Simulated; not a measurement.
**Two runs on SnO**

System: SnO (P6₃/mmc, 4 atoms in the cell).
Method of run A: DFT, PBE, plane waves, PAW, no spin polarisation.

The structure was built on a prototype by a generator. The geometry comes from this level: r2SCAN. Text and figures count atoms from 1; the logs count them from 0 in places.

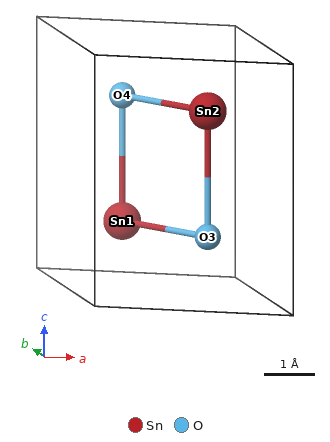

The structure as given in the input (ball-and-stick view of the cell of the calculation, seen slightly off an axis; atoms are numbered from 1 in the order of the input). Near neighbours in the crystal (not all of them lie inside the picture): Sn has 5 O at 2.38 to 2.59 Å; O has 5 Sn at 2.38 to 2.59 Å.

The input, run A:
```yaml
crystal:
  lattice:
    - [4.1254991749, 0.0, 0.0]
    - [-2.0627495874, 3.5727870888, 0.0]
    - [0.0, 0.0, 5.1854033114]
  atoms:
    - { symbol: Sn, position: [0.3333333333, 0.6666666667, 0.25] }
    - { symbol: Sn, position: [0.6666666667, 0.3333333333, 0.75] }
    - { symbol: O, position: [0.6666666667, 0.3333333333, 0.25] }
    - { symbol: O, position: [0.3333333333, 0.6666666667, 0.75] }
kpoints:
  mp_grid: { grid: [12, 12, 6] }
  band_path:
    path:
      - [0.0, 0.0, 0.0]
      - [0.5, 0.0, 0.0]
      - [0.3333333333, 0.3333333333, 0.0]
      - [0.0, 0.0, 0.5]
      - [0.5, 0.0, 0.5]
      - [0.3333333333, 0.3333333333, 0.5]
    npoints: 1
hamiltonian:
  xc: pbe
scf:
  occupations: { method: fixed }
  n_extra_bands: 5
output:
  forces: true
  stress: true
  eigenvalues: true
```

Launched with:
```bash
dft run input.yaml --threads 2 --pin off --max-ram 2764MiB --backend cpu --events-out ev --progress --plain --runs-dir out
```

Hardware: 2 threads of Arm Neoverse V2, 24 GiB of memory available, shared host.

Output, shortened to warnings, some set-up lines, iterations and results (run A):
```
Basis set: ecut = 420 eV, 1481 PW (Γ), exchange–correlation on 60×60×72 points (8 copies of the dense FFT grid, shifted against one another)
Symmetry: 24 space group operations
k-points: 76 of 864
Initial density: superposition of atomic densities (neutral atoms: chi_scale 0, normalization atom), corrected by the library's trained network
[...]
SCF iter   1: F=—  HF=-13181.569632 eV  |F-HF|=—  |Δ(HF+E_count)|=         —  Δρ=6.80e-3  dr2=3.14e-2  ethr=1.77e-3  ⟨swp⟩=4.9  Hψ=7364  notcnv=0  defer=218
SCF iter   2: F=—  HF=-13181.566145 eV  |F-HF|=—  |Δ(HF+E_count)|=   3.49e-3  Δρ=4.47e-3  dr2=1.16e-2  ethr=7.84e-5  ⟨swp⟩=2.0  Hψ=3204  notcnv=0  defer=220
SCF iter   3: F=—  HF=-13181.564185 eV  |F-HF|=—  |Δ(HF+E_count)|=   1.96e-3  Δρ=1.36e-3  dr2=5.82e-4  ethr=2.91e-5  ⟨swp⟩=2.0  Hψ=2404  notcnv=0  defer=223
SCF iter   4: F=—  HF=-13181.564909 eV  |F-HF|=—  |Δ(HF+E_count)|=   7.24e-4  Δρ=2.81e-4  dr2=6.93e-5  ethr=1.45e-6  ⟨swp⟩=2.7  Hψ=3295  notcnv=0  defer=223
SCF iter   5: F=—  HF=-13181.564898 eV  |F-HF|=—  |Δ(HF+E_count)|=   1.06e-5  Δρ=8.55e-5  dr2=9.24e-6  ethr=1.73e-7  ⟨swp⟩=2.0  Hψ=3340  notcnv=0  defer=79
SCF iter   6: F=—  HF=-13181.564916 eV  |F-HF|=—  |Δ(HF+E_count)|=   1.82e-5  Δρ=5.81e-5  dr2=2.97e-6  ethr=2.31e-8  ⟨swp⟩=2.6  Hψ=3086  notcnv=0  defer=197
SCF iter   7: F=-13181.564916 eV  HF=-13181.564916 eV  |F-HF|=3.14e-8  |Δ(HF+E_count)|=   5.81e-7  Δρ=8.44e-6  dr2=6.88e-8  ethr=2.50e-10  ⟨swp⟩=9.3  Hψ=11138  notcnv=0
SCF 1 converged in 7 iterations: F = -13181.564916 eV  dr2 = 6.88e-8
NSCF: frozen V_eff on 6 k-points
SCF converged after 7 iterations
Free energy (F): -13181.564916 eV
Harris-Foulkes:  -13181.564916 eV  (|F-HF|=3.14e-8)
Internal energy: -13181.564916 eV  (E = F + TS)
E sigma→0 (E₀):  -13181.564916 eV
Fermi energy:    9.261617 eV
--- Per-component energies (eV) ---
  E_band       = -215.674669
  E_kinetic    = 717.543746
  E_local      = -2600.035668  (includes V_loc(G=0)·N_el)
  E_nonlocal   = 29.896695
  E_hartree    = 1392.746041
  E_xc         = -914.806831
  E_vxc        = -382.001656  (∫ρ·V_xc dr)
  E_paw        = -8578.855103  (= ΣΔE_a)
  E_vpaw       = -766.576909  (= ΣTr[D̂ρ^β])
  E_aug_tail   = 0.004636  (compensation charges beyond the density's cutoff)
  E_ewald      = -3228.058433
  E_smearing   = -0.000000  (= −TS)
  E_closure    = -0.000000  (closes the sum)
  Σ components = -13181.564916   (vs F -13181.564916, Δ=0.00e0)
--- Forces (eV/Å), atoms counted from 1 ---
  atom   1  Sn    -0.00000000     0.00000000     0.00000000
  atom   2  Sn     0.00000000    -0.00000000     0.00000000
  atom   3  O     -0.00000000    -0.00000000     0.00000000
  atom   4  O      0.00000000     0.00000000     0.00000000
  max |Σ_I F_I| component: 1.11e-16 eV/Å
--- Stress (GPa, compression-positive) ---
        2.651711      -0.000000       0.000000
       -0.000000       2.651711       0.000000
        0.000000       0.000000       2.338796
  P = ⅓ Tr σ = 2.5474 GPa (25.474 kbar)
```

Run B used a changed input.

The two runs side by side:

```csv
quantity,run A,run B
outcome,converged,converged
free energy per atom (eV),−3295.3912,−3303.0348
gap on the mesh (eV),0.41,0.58
pressure (GPa),2.55,0.09
largest force (eV/Å),0.000,0.000
SCF iterations,7,8
irreducible k-points,76,76
plane waves at Γ,1481,1933
wall time (shared host),4.1 s,11 s
```

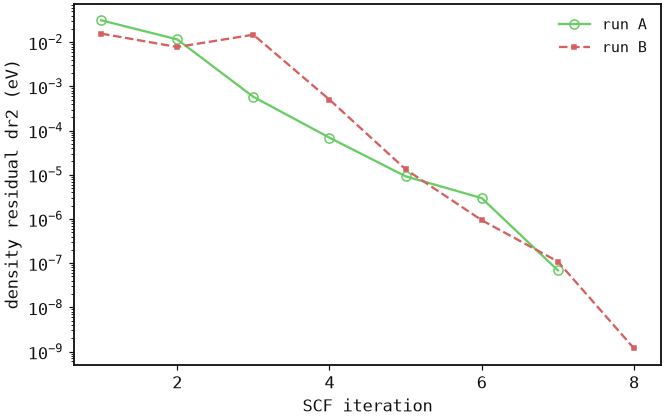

Convergence of the two runs: density residual dr2 against the SCF iteration. Run A takes 7 iterations in all, and run B takes 8.

What was changed in the input?

The change (lines with − go, lines with + come):
```diff
-  xc: pbe
+  xc: r2scan
```

The total energies belong to different methods, so their difference says nothing on which is more stable or more accurate. The gap on the mesh goes from 0.41 to 0.58 eV. The pressure goes from 2.55 to 0.09 GPa. The functional changes from PBE to r2SCAN. The SCF takes 8 iterations against 7. The default cutoff goes from 420 to 500 eV with the change. The plane waves at Γ go from 1481 to 1933. On the same kind of shared host run B took about 2.5 times as long.

Output, shortened to warnings, some set-up lines, iterations and results (run B):
```
Basis set: ecut = 500 eV, 1933 PW (Γ), exchange–correlation on 128×128×160 points (64 copies of the dense FFT grid, shifted against one another)
Symmetry: 24 space group operations
k-points: 76 of 864
Initial density: superposition of atomic densities (neutral atoms: chi_scale 0, normalization atom), corrected by the library's trained network
[...]
SCF iter   1: F=—  HF=-13212.086589 eV  |F-HF|=—  |Δ(HF+E_count)|=         —  Δρ=5.66e-3  dr2=1.57e-2  dr2_τ=5.18e-2  ethr=1.77e-3  ⟨swp⟩=5.0  Hψ=7374  notcnv=0  defer=218
SCF iter   2: F=—  HF=-13212.139568 eV  |F-HF|=—  |Δ(HF+E_count)|=   5.30e-2  Δρ=3.36e-3  dr2=7.80e-3  dr2_τ=1.72e-4  ethr=3.92e-5  ⟨swp⟩=2.2  Hψ=4145  notcnv=0  defer=220
SCF iter   3: F=—  HF=-13212.141867 eV  |F-HF|=—  |Δ(HF+E_count)|=   2.30e-3  Δρ=4.60e-3  dr2=1.48e-2  dr2_τ=1.55e-3  ethr=1.95e-5  ⟨swp⟩=2.8  Hψ=2895  notcnv=0  defer=222
SCF iter   4: F=—  HF=-13212.138984 eV  |F-HF|=—  |Δ(HF+E_count)|=   2.88e-3  Δρ=9.31e-4  dr2=5.02e-4  dr2_τ=2.73e-5  ethr=1.95e-5  ⟨swp⟩=2.0  Hψ=2595  notcnv=0  defer=223
SCF iter   5: F=—  HF=-13212.139032 eV  |F-HF|=—  |Δ(HF+E_count)|=   4.75e-5  Δρ=1.35e-4  dr2=1.33e-5  dr2_τ=4.73e-7  ethr=1.25e-6  ⟨swp⟩=2.1  Hψ=2533  notcnv=0  defer=223
SCF iter   6: F=—  HF=-13212.139044 eV  |F-HF|=—  |Δ(HF+E_count)|=   1.24e-5  Δρ=3.83e-5  dr2=9.38e-7  dr2_τ=8.64e-8  ethr=3.33e-8  ⟨swp⟩=2.2  Hψ=2705  notcnv=0  defer=76
SCF iter   7: F=—  HF=-13212.139044 eV  |F-HF|=—  |Δ(HF+E_count)|=   2.26e-8  Δρ=1.05e-5  dr2=1.09e-7  dr2_τ=5.98e-9  ethr=2.35e-9  ⟨swp⟩=2.0  Hψ=2476  notcnv=0  defer=76
SCF iter   8: F=-13212.139044 eV  HF=-13212.139044 eV  |F-HF|=2.98e-10  |Δ(HF+E_count)|=   1.52e-8  Δρ=9.88e-7  dr2=1.18e-9  dr2_τ=7.09e-11  ethr=2.50e-10  ⟨swp⟩=10.3  …
SCF 1 converged in 8 iterations: F = -13212.139044 eV  dr2 = 1.18e-9
NSCF: frozen V_eff on 6 k-points
SCF converged after 8 iterations
Free energy (F): -13212.139044 eV
Harris-Foulkes:  -13212.139044 eV  (|F-HF|=2.98e-10)
Internal energy: -13212.139044 eV  (E = F + TS)
E sigma→0 (E₀):  -13212.139044 eV
Fermi energy:    9.210378 eV
--- Per-component energies (eV) ---
  E_band       = -243.289549
  E_kinetic    = 718.847589
  E_local      = -2602.353598  (includes V_loc(G=0)·N_el)
  E_nonlocal   = 27.543408
  E_hartree    = 1395.908258
  E_xc         = -898.503265
  E_vxc        = -422.586760  (∫ρ·V_xc dr)
  E_paw        = -8626.931728  (= ΣΔE_a)
  E_vpaw       = -783.598096  (= ΣTr[D̂ρ^β])
  E_aug_tail   = 0.001967  (compensation charges beyond the density's cutoff)
  E_vtau       = 27.039269  (kinetic-family band-sum trace: ∫τ·v_τ [+ j·A + Jᵃ·Aᵃ] dr)
  E_ewald      = -3228.058433
  E_core_change = 1.406758  (= ΣΔE_core)
  E_smearing   = -0.000000  (= −TS)
  E_closure    = 0.000000  (closes the sum)
  Σ components = -13212.139044   (vs F -13212.139044, Δ=0.00e0)
--- Forces (eV/Å), atoms counted from 1 ---
  atom   1  Sn    -0.00000000     0.00000000     0.00000000
  atom   2  Sn     0.00000000    -0.00000000     0.00000000
  atom   3  O     -0.00000000    -0.00000000     0.00000000
  atom   4  O      0.00000000     0.00000000     0.00000000
  max |Σ_I F_I| component: 3.70e-17 eV/Å
--- Stress (GPa, compression-positive) ---
        0.095581      -0.000000       0.000000
       -0.000000       0.095581       0.000000
        0.000000       0.000000       0.082348
  P = ⅓ Tr σ = 0.0912 GPa (0.912 kbar)
```
